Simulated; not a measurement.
# 64-atom supercell of rocksalt BaO

Wanted: energy, pressure and frontier levels of the defect-free cell (PBEsol, HSE06 and r²SCAN).

All numbers are computed with an electronic-structure code (PAW, plane waves).

## (1) Starting point

64 atoms (32 O, 32 Ba); a = 10.981 Å, b = 10.981 Å, c = 10.981 Å, α = 90.00°, β = 90.00°, γ = 90.00°.

Plan of the steps: (2) PBEsol single point at the Γ point alone, on 7 threads of Arm Neoverse-V2; (3) HSE06 single point at the Γ point alone, on 7 threads of Arm Neoverse-V2; (4) r²SCAN single point at the Γ point alone, on 7 threads of Arm Neoverse-V2.

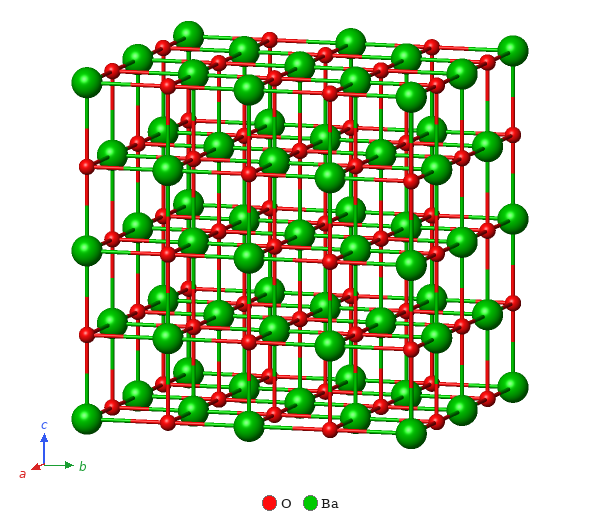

The starting cell, seen slightly off an axis (oxygen red, barium green). Atoms on faces are repeated.

## (2) PBEsol single point

in.yaml reads:

```yaml
crystal:
  lattice:
    - [10.980756, 0.000000, 0.000000]
    - [0.000000, 10.980756, 0.000000]
    - [0.000000, 0.000000, 10.980756]
  atoms:
    - { symbol: O, position: [0.250000, 0.000000, 0.000000] }
    - { symbol: O, position: [0.250000, 0.000000, 0.500000] }
    - { symbol: O, position: [0.250000, 0.500000, 0.000000] }
    - { symbol: O, position: [0.250000, 0.500000, 0.500000] }
    - { symbol: O, position: [0.750000, 0.000000, 0.000000] }
    - { symbol: O, position: [0.750000, 0.000000, 0.500000] }
    - { symbol: O, position: [0.750000, 0.500000, 0.000000] }
    - { symbol: O, position: [0.750000, 0.500000, 0.500000] }
    - { symbol: O, position: [0.000000, 0.250000, 0.000000] }
    - { symbol: O, position: [0.000000, 0.250000, 0.500000] }
    - { symbol: O, position: [0.000000, 0.750000, 0.000000] }
    - { symbol: O, position: [0.000000, 0.750000, 0.500000] }
    - { symbol: O, position: [0.500000, 0.250000, 0.000000] }
    - { symbol: O, position: [0.500000, 0.250000, 0.500000] }
    - { symbol: O, position: [0.500000, 0.750000, 0.000000] }
    - { symbol: O, position: [0.500000, 0.750000, 0.500000] }
    - { symbol: O, position: [0.000000, 0.000000, 0.250000] }
    - { symbol: O, position: [0.000000, 0.000000, 0.750000] }
    - { symbol: O, position: [0.000000, 0.500000, 0.250000] }
    - { symbol: O, position: [0.000000, 0.500000, 0.750000] }
    - { symbol: O, position: [0.500000, 0.000000, 0.250000] }
    - { symbol: O, position: [0.500000, 0.000000, 0.750000] }
    - { symbol: O, position: [0.500000, 0.500000, 0.250000] }
    - { symbol: O, position: [0.500000, 0.500000, 0.750000] }
    - { symbol: O, position: [0.250000, 0.250000, 0.250000] }
    - { symbol: O, position: [0.250000, 0.250000, 0.750000] }
    - { symbol: O, position: [0.250000, 0.750000, 0.250000] }
    - { symbol: O, position: [0.250000, 0.750000, 0.750000] }
    - { symbol: O, position: [0.750000, 0.250000, 0.250000] }
    - { symbol: O, position: [0.750000, 0.250000, 0.750000] }
    - { symbol: O, position: [0.750000, 0.750000, 0.250000] }
    - { symbol: O, position: [0.750000, 0.750000, 0.750000] }
    - { symbol: Ba, position: [0.000000, 0.000000, 0.000000] }
    - { symbol: Ba, position: [0.000000, 0.000000, 0.500000] }
    - { symbol: Ba, position: [0.000000, 0.500000, 0.000000] }
    - { symbol: Ba, position: [0.000000, 0.500000, 0.500000] }
    - { symbol: Ba, position: [0.500000, 0.000000, 0.000000] }
    - { symbol: Ba, position: [0.500000, 0.000000, 0.500000] }
    - { symbol: Ba, position: [0.500000, 0.500000, 0.000000] }
    - { symbol: Ba, position: [0.500000, 0.500000, 0.500000] }
    - { symbol: Ba, position: [0.250000, 0.250000, 0.000000] }
    - { symbol: Ba, position: [0.250000, 0.250000, 0.500000] }
    - { symbol: Ba, position: [0.250000, 0.750000, 0.000000] }
    - { symbol: Ba, position: [0.250000, 0.750000, 0.500000] }
    - { symbol: Ba, position: [0.750000, 0.250000, 0.000000] }
    - { symbol: Ba, position: [0.750000, 0.250000, 0.500000] }
    - { symbol: Ba, position: [0.750000, 0.750000, 0.000000] }
    - { symbol: Ba, position: [0.750000, 0.750000, 0.500000] }
    - { symbol: Ba, position: [0.250000, 0.000000, 0.250000] }
    - { symbol: Ba, position: [0.250000, 0.000000, 0.750000] }
    - { symbol: Ba, position: [0.250000, 0.500000, 0.250000] }
    - { symbol: Ba, position: [0.250000, 0.500000, 0.750000] }
    - { symbol: Ba, position: [0.750000, 0.000000, 0.250000] }
    - { symbol: Ba, position: [0.750000, 0.000000, 0.750000] }
    - { symbol: Ba, position: [0.750000, 0.500000, 0.250000] }
    - { symbol: Ba, position: [0.750000, 0.500000, 0.750000] }
    - { symbol: Ba, position: [0.000000, 0.250000, 0.250000] }
    - { symbol: Ba, position: [0.000000, 0.250000, 0.750000] }
    - { symbol: Ba, position: [0.000000, 0.750000, 0.250000] }
    - { symbol: Ba, position: [0.000000, 0.750000, 0.750000] }
    - { symbol: Ba, position: [0.500000, 0.250000, 0.250000] }
    - { symbol: Ba, position: [0.500000, 0.250000, 0.750000] }
    - { symbol: Ba, position: [0.500000, 0.750000, 0.250000] }
    - { symbol: Ba, position: [0.500000, 0.750000, 0.750000] }
kpoints:
  mp_grid: { grid: [1, 1, 1] }
hamiltonian:
  xc: pbesol
scf:
  occupations: { method: fermi_dirac, width: 0.01 }
output:
  forces: true
  eigenvalues: true
  stress: true
  populations: true
  eigenstates: { kpoints: [[0, 0, 0]], e_range: [-6.0, 6.0], localisation: true }
```

Launch:

```bash
> dft run in.yaml --threads 7 --pin off --max-ram 13300MiB --runs-dir r --events-out ev --progress --plain
```

The log of this run was not kept. Its report gave:

| item | value |
| --- | --- |
| plane waves | 25725 |
| k points | 1 |
| bands | 320 |
| electrons | 512 |
| SCF iterations | 7 |
| free energy (eV) | -205630.0193 |
| E at zero smearing (eV) | -205630.0193 |
| Fermi energy (eV) | 9.753 |
| largest force (eV/Å) | 0.000 on atom 1 |
| pressure (GPa) | 1.14 |

Run time: 13 s. Hardware: 7 threads of Arm Neoverse-V2, shared host; peak memory 2.7 GiB.

At the Γ point alone the filled levels end at 8.880 eV and the empty ones begin at 10.626 eV, a spacing of 1.75 eV.

Frontier states and how far they spread:

```
level (eV)  spin  filling  atoms sharing it  main element  its share  largest atom
     -0.25  both     2.00              29.9             O       0.85             –
     -0.25  both     2.00              31.2             O       0.85             –
      0.00  both     2.00              41.9             O       0.86             –
      0.00  both     2.00              41.9             O       0.86             –
      0.00  both     2.00              41.9             O       0.86             –
      1.75  both     0.00              59.6            Ba       0.64             –
      1.75  both     0.00              59.6            Ba       0.64             –
      1.75  both     0.00              59.6            Ba       0.64             –
```

## (3) Single point with HSE06

in.yaml: that of step 2 with these lines changed.

```diff
@@ -73,3 +73,3 @@
 hamiltonian:
-  xc: pbesol
+  xc: hse06
 scf:
@@ -79,3 +79,2 @@
   eigenvalues: true
-  stress: true
   populations: true
```

Launch:

```bash
> dft run in.yaml --threads 7 --pin off --max-ram 13300MiB --runs-dir r --events-out ev --progress --plain
```

From the report of the run (the log itself wasn't saved):

```
                   item            value
            plane waves            25725
               k points                1
                  bands              320
              electrons              512
         SCF iterations               15
   outer exchange loops                2
       free energy (eV)     -208767.3680
E at zero smearing (eV)     -208767.3680
      Fermi energy (eV)            9.657
   largest force (eV/Å)  0.000 on atom 1
```

Wall time 5.7 min (7 threads of Arm Neoverse-V2, shared host); peak memory 8.1 GiB.

Spacing of the frontier levels at the Γ point alone: 3.16 eV (8.078 to 11.236 eV).

Frontier states and how far they spread:

```
level (eV)  spin  filling  atoms sharing it  main element  its share  largest atom
     -0.25  both     2.00              35.6             O       0.86             –
     -0.25  both     2.00              37.1             O       0.86             –
      0.00  both     2.00              42.2             O       0.86             –
      0.00  both     2.00              42.2             O       0.86             –
      0.00  both     2.00              42.2             O       0.86             –
      3.16  both     0.00              59.7            Ba       0.63             –
      3.16  both     0.00              59.7            Ba       0.63             –
      3.16  both     0.00              59.7            Ba       0.63             –
```

## (4) r²SCAN on the same atoms

in.yaml: that of step 3 with these lines changed.

```diff
@@ -73,3 +73,3 @@
 hamiltonian:
-  xc: hse06
+  xc: r2scan
 scf:
```

Launch:

```bash
> dft run in.yaml --threads 7 --pin off --max-ram 13300MiB --runs-dir r --events-out ev --progress --plain
```

Only the run's report was kept, not its log:

| item | value |
| --- | --- |
| plane waves | 33401 |
| k points | 1 |
| bands | 320 |
| electrons | 512 |
| SCF iterations | 8 |
| free energy (eV) | -209146.2850 |
| E at zero smearing (eV) | -209146.2850 |
| Fermi energy (eV) | 9.901 |
| largest force (eV/Å) | 0.000 on atom 1 |

Wall time 26 s (7 threads of Arm Neoverse-V2, shared host); peak memory 4.6 GiB.

Spacing of the frontier levels at the Γ point alone: 2.19 eV (8.805 to 10.997 eV).

The states next to the gap (eigenstates.tsv), from the top filled level:

```
level (eV)  spin  filling  atoms sharing it  main element  its share  largest atom
     -0.25  both     2.00              25.8             O       0.86             –
     -0.25  both     2.00              30.2             O       0.86             –
      0.00  both     2.00              41.4             O       0.87             –
      0.00  both     2.00              41.4             O       0.87             –
      0.00  both     2.00              41.4             O       0.87             –
      2.19  both     0.00              59.4            Ba       0.64             –
      2.19  both     0.00              59.4            Ba       0.64             –
      2.19  both     0.00              59.4            Ba       0.64             –
```

## (5) Summary of results

```
 level                     time  top filled to lowest empty (eV)  energy (eV/atom)  pressure (GPa)
PBEsol     13 s (7 CPU threads)                             1.75        -3212.9691            1.14
 HSE06  5.7 min (7 CPU threads)                             3.16        -3261.9901               -
r²SCAN     26 s (7 CPU threads)                             2.19        -3267.9107               -
```

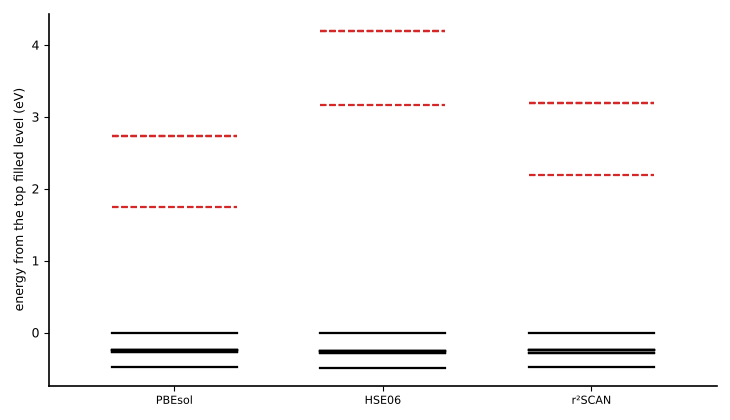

Levels near the gap by PBEsol, HSE06, r²SCAN: filled black, empty red and dashed.

At the same k points, PBEsol gives a spacing 1.41 eV smaller and r²SCAN gives a spacing 0.97 eV smaller than the 3.16 eV of HSE06. The HSE06 single point took about 27 times as long as the PBEsol one on the same kind of device. With one k point the spacing samples only the states that fold onto it, so it can exceed the gap over the zone.
